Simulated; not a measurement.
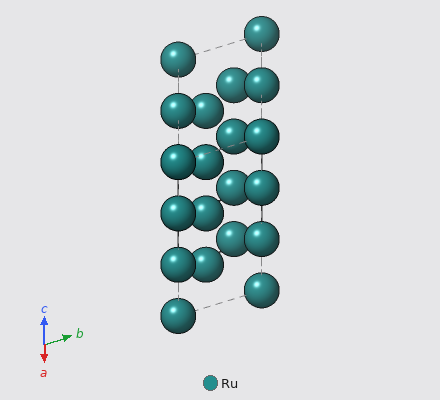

The structure, seen along [101]; the drawing may span several cells.

Structure (in its standard cell), the end point of a relaxation with DFT PBEsol, scalar-relativistic, plane waves, PAW; the starting structure was generated, so it need not be a known form of this composition:

```cif
data_structure
_symmetry_space_group_name_H-M 'P6/mmm'
_symmetry_Int_Tables_number 191
_cell_length_a 4.2219
_cell_length_b 4.2219
_cell_length_c 2.6513
_cell_angle_alpha 90.000
_cell_angle_beta 90.000
_cell_angle_gamma 120.000
_cell_volume 40.93
loop_
_atom_site_label
_atom_site_type_symbol
_atom_site_symmetry_multiplicity
_atom_site_Wyckoff_symbol
_atom_site_fract_x
_atom_site_fract_y
_atom_site_fract_z
_atom_site_occupancy
Ru1 Ru 1 a 0.00000 0.00000 0.00000 1
Ru2 Ru 2 d 0.33333 0.66667 0.50000 1
```

Q: Predict the [101] zone-axis pattern (80 kV, kinematic, B = 0.3 Å²).

A: The spots form a centred rectangular net whose two shortest vectors correspond to d = 3.66 Å and 2.15 Å, 72.9° apart. They are 0 1 0 (itself too weak to see) and 1 0 -1. The pattern has symmetry 2mm. Reflections such as 0 1 0, 0 2 0, 2 -2 -2 are allowed by the space group alone, but for these atoms absent or too weak to see.

Strongest reflections with d > 0.80 Å, one of each family (|F|² from tabulated Gaussian fits of the electron scattering factors, times a small damping for the curvature of the Ewald sphere):

```tsv
hkl	d (Å)	I (strongest = 100)
1 0 -1	2.146	100
0 3 0	1.219	65
2 -1 -2	1.123	51
1 2 -1	1.225	29
2 2 -2	0.826	19
1 1 -1	1.651	15
```

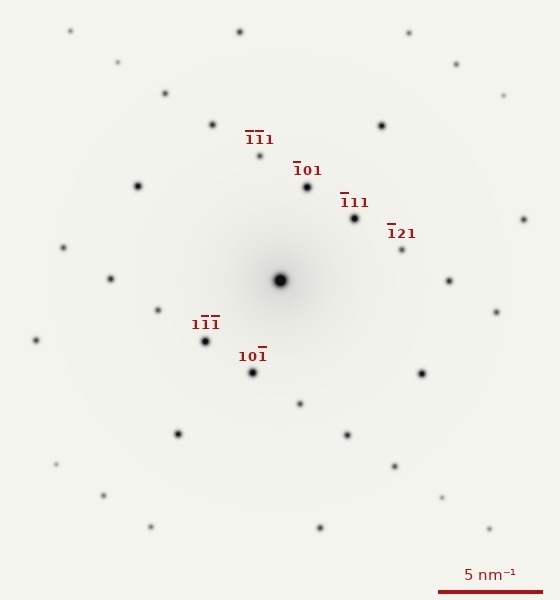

Calculated pattern, seen from the source side with [101] pointing towards the source.

The PBEsol cell relaxation behind this (3 atoms in its input) took 56 s of wall time on one thread (processor not recorded). The program was a development build.
